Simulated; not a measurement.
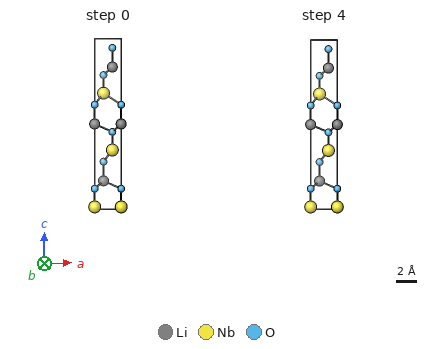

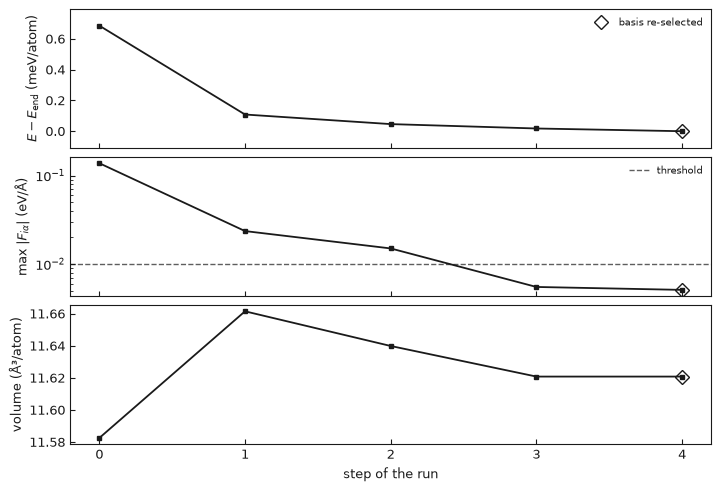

First and last geometry of a relaxation of crystalline LiNbO2 (built on the InAgSe2-160 type type), with the history of the run. Style: ball-and-stick. Shown: the conventional cell (3 times the calculation's cell), along the b axis. Lengths and directions refer to the drawn axes.

These are results of an electronic-structure code, DFT, r2SCAN+rVV10, plane waves, PAW, not measurements.

The input:
```yaml
crystal:
  lattice:
    - [1.5323187829, 0.8846846618, 5.696059297]
    - [-1.5323187829, 0.8846846618, 5.696059297]
    - [0.0, -1.7693693236, 5.696059297]
  atoms:
    - { symbol: Li, position: [0.5008296692, 0.5008296692, 0.5008296692] }
    - { symbol: Nb, position: [1.0147301324, 1.0147301324, 1.0147301324] }
    - { symbol: O, position: [0.1210754061, 0.1210754061, 0.1210754061] }
    - { symbol: O, position: [0.6133637923, 0.6133637923, 0.6133637923] }
kpoints:
  mp_grid: { grid: [8, 8, 8] }
hamiltonian:
  xc: r2scan
  dispersion: rvv10
scf:
  occupations: { method: fermi_dirac, width: 0.03 }
relax:
  f_tol: 0.01
  cell: {}
  max_steps: 120
```

Command:
```bash
dft run input.yaml --threads 2 --pin off --max-ram 2211MiB --backend cpu --events-out ev --progress --plain --runs-dir out
```

Question: Read the history and describe the run.

Answer: It converged. The atom that moves furthest relative to the cell is O3 (0.011 Å along +c). Largest moves by element: O 0.011 Å, Nb 0.004 Å, Li 0.003 Å. The volume changes by +0.3 %, with a = b 3.065 → 3.081 Å (+0.5 %), c 17.088 → 16.965 Å (−0.7 %). Near-neighbour distances that change, for instance: Nb2–Nb2 3.065 → 3.081 Å, Li1–O4 1.923 → 1.908 Å. The space group stays R3m (No. 160). Over 3 accepted moves (4 points after the start) the energy falls by 0.7 meV per atom. The largest force component goes from 0.14 to 0.0051 eV/Å. The pressure goes from 0.83 to 0.01 GPa. At 1 point the geometry stayed and the basis and grid were re-selected for the new cell (energy shift of less than 0.05 meV per atom at most each time).

The r2SCAN+rVV10 relaxation behind this (4 atoms in its input) needed 45 s of wall time on 2 threads of Intel Xeon Platinum 8259CL (Skylake/Cascade Lake), with a peak memory of 0.66 GiB. The host was shared, and the program was a development build.
